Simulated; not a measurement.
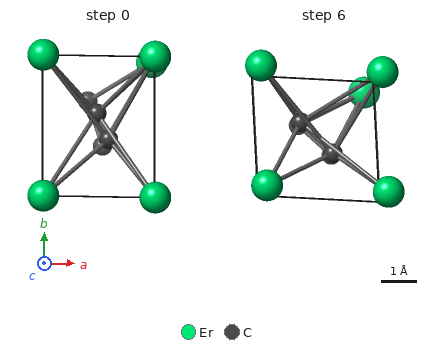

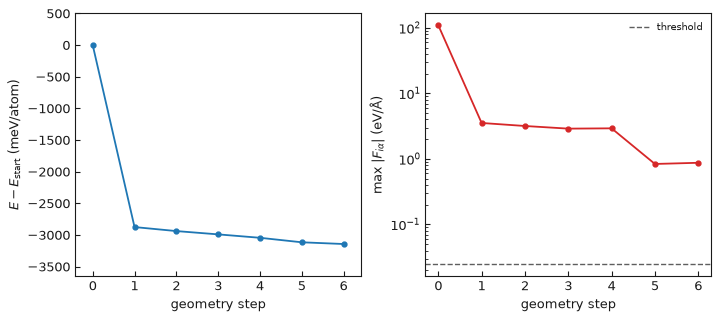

First and last geometry of a relaxation of a crystal of ErC2 (a generated structure, set up in P1) (coarse preliminary run), with the history of the run. A ball-and-stick model of the cell of the calculation, seen along the c axis.

Theory: DFT PBE, scalar-relativistic, plane waves, PAW; 4f electrons in the core of a trivalent norm-conserving potential. (plane-wave cutoff 770 eV; k-point mesh 8 × 6 × 4; occupations gaussian; smearing width 0.2 eV; no spin polarisation; cell and atoms relaxed; force threshold 0.025 eV/Å; at most 60 steps)

What do the curves and the structures tell?

The run was cut off at its time limit before it had confirmed the relaxation, so the last structure need not be the relaxed one. After 6 geometry steps the energy has fallen by 3142 meV per atom. Largest force component: 110 eV/Å at the start, 0.87 eV/Å at the end. The pressure goes from 59.50 to 0.39 GPa. A C atom moves most relative to the cell: 0.40 Å along [−2 1 0]. Largest moves by element: C 0.40 Å, Er 0.39 Å. The volume changes by −5.7 %, with a 3.253 → 3.536 Å (+8.7 %), b 4.094 → 3.485 Å (−14.9 %), c 6.226 → 6.381 Å (+2.5 %), α 90.1° → 89.9°, β 89.5° → 90.0°, γ 91.0° → 95.9°. Some distances before and after: C–Er 3.481 → 2.588 Å, C–Er 3.228 → 2.613 Å, Er–Er 4.094 → 3.485 Å, C–Er 3.213 → 2.623 Å. Bond angles that change, for instance: Er–C–C 109.7° → 74.0°, Er–C–C 109.8° → 76.7°, Er–C–C 107.0° → 75.3°. The space group stays P1 (No. 1).

```csv
step,"E − E(0), meV/atom","largest force component, eV/Å","pressure, GPa","volume, Å³/atom"
0,0.00,109.5125,59.50,13.816
1,-2874.13,3.5351,-0.99,13.908
2,-2937.48,3.1796,-1.78,13.739
3,-2989.66,2.8978,-5.08,13.460
4,-3043.58,2.9278,-5.00,13.019
5,-3114.62,0.8374,-1.11,12.733
6,-3141.92,0.8728,0.39,13.033
```

The PBE cell relaxation behind this (6 atoms in its input) was stopped at its time limit after 5 min of wall time on one thread of Arm Neoverse V2, with a peak memory of 0.7 GiB. The command was `dft run input.yaml --threads 1 --pin off --max-ram 2560MiB --backend cpu --events-out ev --progress --plain --runs-dir out`. The host was shared, so the time is rough. The program was a development build.
